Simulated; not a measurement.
# MgO (F-43m): equation of state

How stiff is MgO in PBE, and what volume does it want? The cell is scaled to several volumes.

Everything below comes from runs of the program. Logs are shortened: lines on timing, memory, paths and dates and some standing lists are left out, and cuts for length are marked.

## Step 1: Starting point

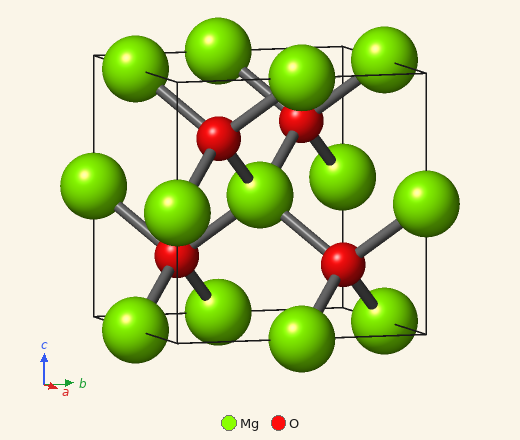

The structure, seen slightly off an axis (magnesium green, oxygen red).

The cell was built by a generator and needn't be a form met in nature.

## Step 2: Single point, PBE, 11.53 Å³/atom (volume scaled by 0.94)

The input, input.yaml:

```yaml
crystal:
  lattice:
    - [0.0, 2.2590823005, 2.2590823005]
    - [2.2590823005, 0.0, 2.2590823005]
    - [2.2590823005, 2.2590823005, 0.0]
  atoms:
    - { symbol: Mg, position: [0.5, 0.5, 0.5] }
    - { symbol: O, position: [0.75, 0.75, 0.75] }
hamiltonian:
  xc: pbe
  pseudopotentials: { kind: paw }
kpoints:
  mp_grid: { grid: [10, 10, 10] }
scf:
  occupations: { method: fermi_dirac, width: 0.05 }
output:
  forces: true
  stress: true
  eigenvalues: true
  write_density: true
  write_potential: true
  elf: true
  volumetric_format: npy
```

Potentials or basis: built-in PAW.

Run with:

```bash
> dft run input.yaml --threads 2 --pin off --max-ram 5632MiB --backend cpu --events-out ev --progress --plain --runs-dir out
```

Log:

```text
Warning: RAYON_NUM_THREADS=2 ignored (pool sized by the plan → 2); use --threads N
Engine: dft, x86_64-unknown-linux-gnu
Pseudopotentials: kind: paw
Pseudopotential: Mg, paw, valence charge 10, recommended cutoff 420 eV (normal), Mg.paw
Pseudopotential: O, paw, valence charge 6, recommended cutoff 420 eV (normal), O.paw
Functional definition: PBE
  parameter kappa = 0.804
  parameter beta = 0.06672455060314922
  exchange = pbe_x(kappa = kappa, mu = beta*pi^2/3)
  correlation = pbe_c(beta = beta)
Crystal: 2 atoms, lattice volume = 23.058 Å³
Basis set: ecut = 420 eV, 459 PW (Γ), exchange–correlation on 48×48×48 points (8 copies of the dense FFT grid, shifted against one another)
Bands: 12, of which v1, the nominal top of the filled ones, is band 8 counted from 1 (7 counted from 0)
Symmetry: 24 space group operations
Space group: F-43m (ITA 216), of the structure as read, at distance tolerance 2.8e-5 Å
k-points: 47 of 1000 (time reversal used)
Non-local potential: Mg, projectors of the file, l = 0: 3, l = 1: 2, l = 2: 1
Non-local potential: O, projectors of the file, l = 0: 2, l = 1: 2, l = 2: 1
PAW form: soft (Blöchl's): semilocal exchange-correlation on the pseudo side does not see the compensation charge
PAW one-centre angular grid: Mg, 110 points (default); XC on 64 Gauss nodes
PAW one-centre angular grid: O, 110 points (default); XC on 64 Gauss nodes
Initial density: superposition of atomic densities (neutral atoms: chi_scale 0, normalization atom), corrected by the library's trained network
Initial wavefunctions: pseudopotential atomic-orbital guess
Functional: x = pbe(κ = 0.804, μ = 0.2195149727645171), c = pbe(β = 0.06672455060314922)
SCF iter   1: F=—  HF=-2493.902785 eV  |F-HF|=—  |Δ(HF+E_count)|=         —  Δρ=1.41e-3  dr2=4.06e-4  ethr=1.77e-3  ⟨swp⟩=5.9  Hψ=3467  notcnv=0
preconditioner: auto → none  [insulator: Δε(μ)=3.816 eV  Ē_g=17.068 eV  σ=0.050 eV  W_gap=1.00  n_scr=8 (ndim 8)  ℏωp=21.9 eV  f_vac=0.006  D(μ)=0.00/eV (n_scr^D=0)  ε∞_Penn≈2.6]
SCF iter   2: F=—  HF=-2493.902630 eV  |F-HF|=—  |Δ(HF+E_count)|=   1.55e-4  Δρ=5.63e-4  dr2=6.43e-5  ethr=2.54e-6  ⟨swp⟩=2.7  Hψ=1266  notcnv=0
SCF iter   3: F=—  HF=-2493.902666 eV  |F-HF|=—  |Δ(HF+E_count)|=   3.56e-5  Δρ=1.51e-4  dr2=3.22e-6  ethr=4.02e-7  ⟨swp⟩=2.9  Hψ=924  notcnv=0
SCF iter   4: F=—  HF=-2493.902666 eV  |F-HF|=—  |Δ(HF+E_count)|=   5.98e-7  Δρ=4.23e-5  dr2=2.32e-7  ethr=2.01e-8  ⟨swp⟩=2.0  Hψ=851  notcnv=0
iter 5 did not close the SCF: its close was put off for the readings that it lacked (scf_convergence_deferred on its scf_iter line)
SCF iter   5: F=-2493.902667 eV  HF=-2493.902667 eV  |F-HF|=3.26e-9  |Δ(HF+E_count)|=   3.23e-7  Δρ=3.82e-6  dr2=1.66e-9  ethr=1.45e-9  ⟨swp⟩=2.0  Hψ=938  notcnv=0
SCF iter   6: F=-2493.902667 eV  HF=-2493.902667 eV  |F-HF|=3.41e-11  |Δ(HF+E_count)|=   2.29e-9  Δρ=5.36e-7  dr2=2.95e-11  ethr=1.04e-11  ⟨swp⟩=4.7  Hψ=2833  notcnv=0
SCF 1 converged in 6 iterations: F = -2493.902667 eV  dr2 = 2.95e-11
SCF converged after 6 iterations
Free energy (F): -2493.902667 eV
Harris-Foulkes:  -2493.902667 eV  (|F-HF|=3.41e-11)
Internal energy: -2493.902667 eV  (E = F + TS)
E sigma→0 (E₀):  -2493.902667 eV
Fermi energy:    6.978572 eV
--- Per-component energies (eV) ---
  E_band       = -329.860706
  E_kinetic    = 255.052701
  E_local      = -1849.059414  (includes V_loc(G=0)·N_el)
  E_nonlocal   = 143.155365
  E_hartree    = 658.490024
  E_xc         = -104.814611
  E_vxc        = -134.235790  (∫ρ·V_xc dr)
  E_paw        = -449.749706  (= ΣΔE_a)
  E_vpaw       = -61.756279  (= ΣTr[D̂ρ^β])
  E_aug_tail   = 0.002444  (compensation charges beyond the density's cutoff)
  E_ewald      = -1146.979469
  E_smearing   = -0.000000  (= −TS)
  E_closure    = 0.000000  (closes the sum)
  Σ components = -2493.902667   (vs F -2493.902667, Δ=0.00e0)
--- Forces (eV/Å), atoms counted from 1 ---
  atom   1  Mg     0.00000000    -0.00000000    -0.00000000
  atom   2  O     -0.00000000     0.00000000    -0.00000000
  max |Σ_I F_I| component: 2.13e-16 eV/Å
--- Stress (GPa, compression-positive) ---
        8.016348       0.000000      -0.000000
        0.000000       8.016348       0.000000
       -0.000000       0.000000       8.016348
  P = ⅓ Tr σ = 8.0163 GPa (80.163 kbar)
--- Band table (eV; the first three rows and the last of 47) ---
  k-point 0: bands = ["-66.4304", "-33.1721", "-33.1721", "-33.1721", "-11.0227", "4.9606", "4.9606", "4.9606", "8.7917", "22.1427", "22.1427", "22.1427"]
  k-point 1: bands = ["-66.4300", "-33.1767", "-33.1727", "-33.1727", "-10.9570", "4.4826", "4.9428", "4.9428", "9.3512", "21.2162", "22.1212", "22.1212"]
  k-point 2: bands = ["-66.4291", "-33.1890", "-33.1744", "-33.1744", "-10.7808", "3.5517", "4.8965", "4.8965", "10.5225", "19.3950", "21.5226", "21.5226"]
  k-point 46: bands = ["-66.4255", "-33.2125", "-33.1969", "-33.1890", "-10.0608", "2.9428", "3.5280", "3.9311", "12.6120", "16.7337", "19.3247", "19.4756"]
```

Run time: 2.3 s. Hardware: 2 threads of Intel Xeon at 2.50GHz (Skylake/Cascade Lake), shared host; peak memory 0.3 GiB.

What came out:

```yaml
Free_energy: -2493.9027 eV
Pressure: 8.0 GPa
Band_gap_on_the_k_mesh: 3.83 eV, direct
```

Caveat: the pressure holds a Pulay correction of +0.5 GPa for the finite cutoff.

## Step 3: Single point, PBE, 11.77 Å³/atom (volume scaled by 0.96)

The input, input.yaml:

```yaml
crystal:
  lattice:
    - [0.0, 2.2749918549, 2.2749918549]
    - [2.2749918549, 0.0, 2.2749918549]
    - [2.2749918549, 2.2749918549, 0.0]
  atoms:
    - { symbol: Mg, position: [0.5, 0.5, 0.5] }
    - { symbol: O, position: [0.75, 0.75, 0.75] }
hamiltonian:
  xc: pbe
  pseudopotentials: { kind: paw }
kpoints:
  mp_grid: { grid: [10, 10, 10] }
scf:
  occupations: { method: fermi_dirac, width: 0.05 }
output:
  forces: true
  stress: true
  eigenvalues: true
```

Potentials or basis: built-in PAW.

Run with:

```bash
> dft run input.yaml --threads 2 --pin off --max-ram 5632MiB --backend cpu --events-out ev --progress --plain --runs-dir out
```

Wall time 1.8 s (2 threads of Intel Xeon at 2.50GHz (Skylake/Cascade Lake), shared host); peak memory 0.3 GiB.

The run converged. Its results:

| Property | Result |
| --- | --- |
| Free energy | -2493.9226 eV |
| Pressure | 5.1 GPa |
| Band gap on the k mesh | 3.71 eV, direct |

Caveat: the pressure holds a Pulay correction of +0.5 GPa for the finite cutoff.

## Step 4: Single point, PBE, 12.02 Å³/atom (volume scaled by 0.98)

Edit input.yaml of step 3 so:

```diff
@@ -2,5 +2,5 @@
   lattice:
-    - [0.0, 2.2749918549, 2.2749918549]
-    - [2.2749918549, 0.0, 2.2749918549]
-    - [2.2749918549, 2.2749918549, 0.0]
+    - [0.0, 2.2906819497, 2.2906819497]
+    - [2.2906819497, 0.0, 2.2906819497]
+    - [2.2906819497, 2.2906819497, 0.0]
   atoms:
```

Run with:

```bash
> dft run input.yaml --threads 2 --pin off --max-ram 5632MiB --backend cpu --events-out ev --progress --plain --runs-dir out
```

Wall time 2 s (2 threads of Intel Xeon at 2.50GHz (Skylake/Cascade Lake), shared host); peak memory 0.3 GiB.

The run converged. Its results:

| Property | Result |
| --- | --- |
| Free energy | -2493.9339 eV |
| Pressure | 2.4 GPa |
| Band gap on the k mesh | 3.59 eV, direct |

Caveat: the pressure holds a Pulay correction of +0.5 GPa for the finite cutoff.

## Step 5: Single point, PBE, 12.27 Å³/atom

Edit input.yaml of step 4 so:

```diff
@@ -2,5 +2,5 @@
   lattice:
-    - [0.0, 2.2906819497, 2.2906819497]
-    - [2.2906819497, 0.0, 2.2906819497]
-    - [2.2906819497, 2.2906819497, 0.0]
+    - [0.0, 2.30616, 2.30616]
+    - [2.30616, 0.0, 2.30616]
+    - [2.30616, 2.30616, 0.0]
   atoms:
```

Run with:

```bash
> dft run input.yaml --threads 2 --pin off --max-ram 5632MiB --backend cpu --events-out ev --progress --plain --runs-dir out
```

Wall time 2.1 s (2 threads of Intel Xeon at 2.50GHz (Skylake/Cascade Lake), shared host); peak memory 0.3 GiB.

Results (log left out):

```yaml
Free_energy: -2493.9377 eV
Pressure: 0.0 GPa
Band_gap_on_the_k_mesh: 3.48 eV, direct
```

Caveat: the pressure holds a Pulay correction of +0.5 GPa for the finite cutoff.

## Step 6: Single point, PBE, 12.51 Å³/atom (volume scaled by 1.02)

Edit input.yaml of step 5 so:

```diff
@@ -2,5 +2,5 @@
   lattice:
-    - [0.0, 2.30616, 2.30616]
-    - [2.30616, 0.0, 2.30616]
-    - [2.30616, 2.30616, 0.0]
+    - [0.0, 2.3214330279, 2.3214330279]
+    - [2.3214330279, 0.0, 2.3214330279]
+    - [2.3214330279, 2.3214330279, 0.0]
   atoms:
```

Potentials or basis: built-in PAW.

Run with:

```bash
> dft run input.yaml --threads 2 --pin off --max-ram 5632MiB --backend cpu --events-out ev --progress --plain --runs-dir out
```

Wall time 2 s (2 threads of Intel Xeon at 2.50GHz (Skylake/Cascade Lake), shared host); peak memory 0.3 GiB.

Results (log left out):

- Free energy: -2493.9342 eV
- Pressure: -2.2 GPa
- Band gap on the k mesh: 3.37 eV, direct

Caveat: the pressure holds a Pulay correction of +0.4 GPa for the finite cutoff.

## Step 7: Single point, PBE, 12.76 Å³/atom (volume scaled by 1.04)

Edit input.yaml of step 6 so:

```diff
@@ -2,5 +2,5 @@
   lattice:
-    - [0.0, 2.3214330279, 2.3214330279]
-    - [2.3214330279, 0.0, 2.3214330279]
-    - [2.3214330279, 2.3214330279, 0.0]
+    - [0.0, 2.3365076907, 2.3365076907]
+    - [2.3365076907, 0.0, 2.3365076907]
+    - [2.3365076907, 2.3365076907, 0.0]
   atoms:
```

Run with:

```bash
> dft run input.yaml --threads 2 --pin off --max-ram 5632MiB --backend cpu --events-out ev --progress --plain --runs-dir out
```

It took 2.1 s on 2 threads of Intel Xeon at 2.50GHz (Skylake/Cascade Lake), shared host; peak memory 0.3 GiB.

It converged, with:

* Free energy: -2493.9245 eV
* Pressure: -4.1 GPa
* Band gap on the k mesh: 3.27 eV, direct

Caveat: the pressure holds a Pulay correction of +0.4 GPa for the finite cutoff.

## Step 8: Single point, PBE, 13.00 Å³/atom (volume scaled by 1.06)

Edit input.yaml of step 7 so:

```diff
@@ -2,5 +2,5 @@
   lattice:
-    - [0.0, 2.3365076907, 2.3365076907]
-    - [2.3365076907, 0.0, 2.3365076907]
-    - [2.3365076907, 2.3365076907, 0.0]
+    - [0.0, 2.3513903066, 2.3513903066]
+    - [2.3513903066, 0.0, 2.3513903066]
+    - [2.3513903066, 2.3513903066, 0.0]
   atoms:
@@ -19 +19,5 @@
   eigenvalues: true
+  write_density: true
+  write_potential: true
+  elf: true
+  volumetric_format: npy
```

Run with:

```bash
> dft run input.yaml --threads 2 --pin off --max-ram 5632MiB --backend cpu --events-out ev --progress --plain --runs-dir out
```

Wall time 2.7 s (2 threads of Intel Xeon at 2.50GHz (Skylake/Cascade Lake), shared host); peak memory 0.3 GiB.

It converged, with:

| Property | Result |
| --- | --- |
| Free energy | -2493.9091 eV |
| Pressure | -5.9 GPa |
| Band gap on the k mesh | 3.17 eV, direct |

Caveat: the pressure holds a Pulay correction of +0.4 GPa for the finite cutoff.

## Step 9: Equation of state, PBE

Potentials or basis: built-in PAW.

This step only gathers the single runs of the series.

Results:

```
Equilibrium volume                      : 12.27 Å³/atom
Bulk modulus                            : 114 GPa
Pressure derivative of the bulk modulus : 4.0
```

Energy against volume, from the lowest point:
| volume (Å³/atom) | energy (meV/atom) |
| --- | --- |
| 11.529 | 17.52 |
| 11.774 | 7.56 |
| 12.020 | 1.89 |
| 12.265 | 0.00 |
| 12.510 | 1.76 |
| 12.756 | 6.61 |
| 13.001 | 14.33 |

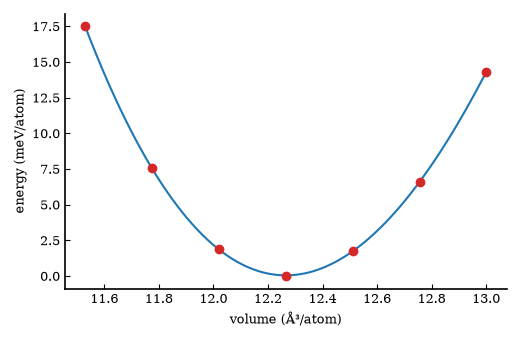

The points and the Birch-Murnaghan fit.

PBE usually gives volumes a little too large and moduli too small. Zero-point motion and thermal expansion aren't in these numbers.
